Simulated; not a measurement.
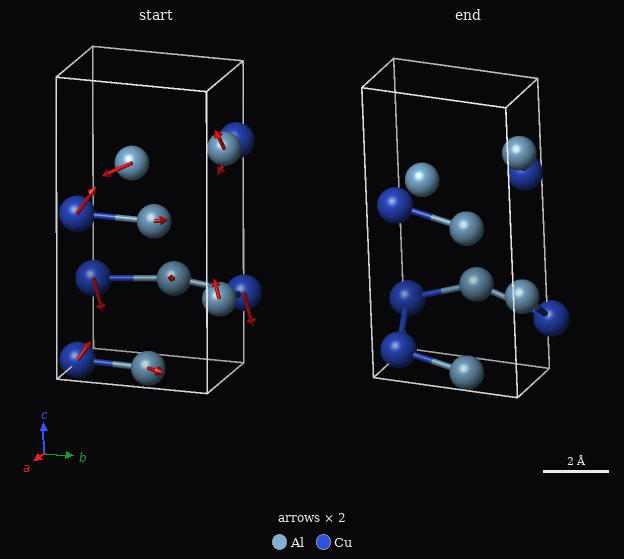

The structure of a crystal of Al3Cu2 (a generated structure, set up in P1) (coarse preliminary run) before (left) and after (right) a relaxation, at one scale. The red arrows give the displacements (the part carried along by the change of the cell is left out), magnified 2 times.

Style: ball-and-stick. Shown: the cell of the calculation, slightly off an axis.

These are results of DFT PBE, scalar-relativistic, plane waves, PAW, not measurements. Settings: plane-wave cutoff 420 eV; k-point mesh 6 × 6 × 4; occupations gaussian; smearing width 0.2 eV; no spin polarisation; cell and atoms relaxed; force threshold 0.025 eV/Å; at most 60 steps.

Describe what moved and what it gained.

Answer. The run was cut off at its time limit before the relaxation converged, so the last structure is only a point on the way. A Cu atom moves most relative to the cell: 0.64 Å along [0 −1 −1]. Largest moves by element: Cu 0.64 Å, Al 0.55 Å. The volume changes by −15.1 %, with a 4.635 → 4.296 Å (−7.3 %), b 4.829 → 4.653 Å (−3.6 %), c 9.533 → 9.132 Å (−4.2 %), α 91.9° → 96.4°, β 89.4° → 90.0°, γ 87.6° → 86.0°. Near-neighbour distances that change, for instance: Cu–Cu 3.273 → 2.531 Å, Cu–Cu 3.343 → 2.628 Å, Cu–Cu 3.017 → 2.378 Å, Cu–Cu 3.193 → 2.625 Å. New near contacts form: Cu–Cu (3.02 → 2.38 Å), Cu–Cu (3.19 → 2.62 Å), Cu–Cu (3.27 → 2.53 Å), Cu–Cu (3.34 → 2.63 Å). Among the angles between lasting bonds that change: Cu–Al–Cu 167.2° → 124.0°, Al–Cu–Al 167.2° → 124.0°, Al–Cu–Al 163.6° → 121.2°. The space group stays P1 (No. 1). The energy falls by 299 meV per atom in 4 geometry steps. Largest force component: 1.6 eV/Å at the start, 0.88 eV/Å at the end. The pressure goes from −1.54 to 0.11 GPa. The run took 7.4 min on 1 thread of Intel(R) Xeon(R) Platinum 8488C (Sapphire Rapids), on a shared host, peak memory 0.91 GiB.
